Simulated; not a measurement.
The input:

```
crystal:
  lattice:
    - [1.9482467317, 1.124820775, 5.7851235008]
    - [-1.9482467317, 1.124820775, 5.7851235008]
    - [0.0, -2.24964155, 5.7851235008]
  atoms:
    - { symbol: Cu, position: [1.0, 0.0, 0.0] }
    - { symbol: "Y", position: [0.5, 0.5, 0.5] }
    - { symbol: S, position: [0.2556586005, 0.2556586005, 0.2556586005] }
    - { symbol: S, position: [0.7443413995, 0.7443413995, 0.7443413995] }
kpoints:
  mp_grid: { grid: [8, 8, 8] }
  band_path:
    path:
      - [0.0, 0.0, 0.0]
      - [0.5, 0.5, 0.5]
      - [0.8081304558, 0.1918695442, 0.5]
      - [0.5, -0.1918695442, 0.1918695442]
      - [0.5, 0.0, 0.0]
      - [0.3459347721, -0.3459347721, 0.0]
      - [0.6540652279, 0.0, 0.3459347721]
      - [0.5, 0.0, 0.5]
      - [0.0, 0.5, 0.5]
    npoints: 1
hamiltonian:
  xc: lda
scf:
  occupations: { method: fixed }
  n_extra_bands: 5
output:
  forces: true
  stress: true
  eigenvalues: true
  write_density: true
  write_potential: true
  elf: true
  volumetric_format: npy
```

Command:
```bash
dft run input.yaml --threads 2 --pin off --max-ram 2211MiB --backend cpu --events-out ev --progress --plain --runs-dir out
```

What does the calculation give for the electronic structure?

There is a gap; over the k points computed it is 1.14 eV (indirect; the smallest direct gap is 1.56 eV). The upper group of valence states starts about 5.9 eV under the valence-band top (which lies at −0.6 eV on this axis), with a gap beneath it; it holds about 22 electrons a cell. Within the window shown, the tallest peak of the filled states lies 1.4 eV under the valence-band top, at about 13 states per eV and cell.

The cell is at −6 GPa in this functional.

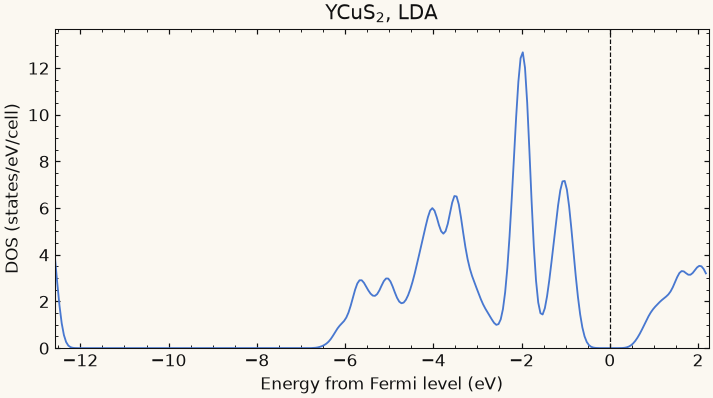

Density of states. Energies are counted from the Fermi level, put mid-gap where there is a gap. The curve is built from the levels of the k mesh with Gaussians 0.3 eV wide, which also blur the band edges.

The LDA single point behind this (4 atoms in its input) took 4.9 s of wall time on 2 threads of Arm Neoverse V1. The host was shared with other jobs. The program was a development build.
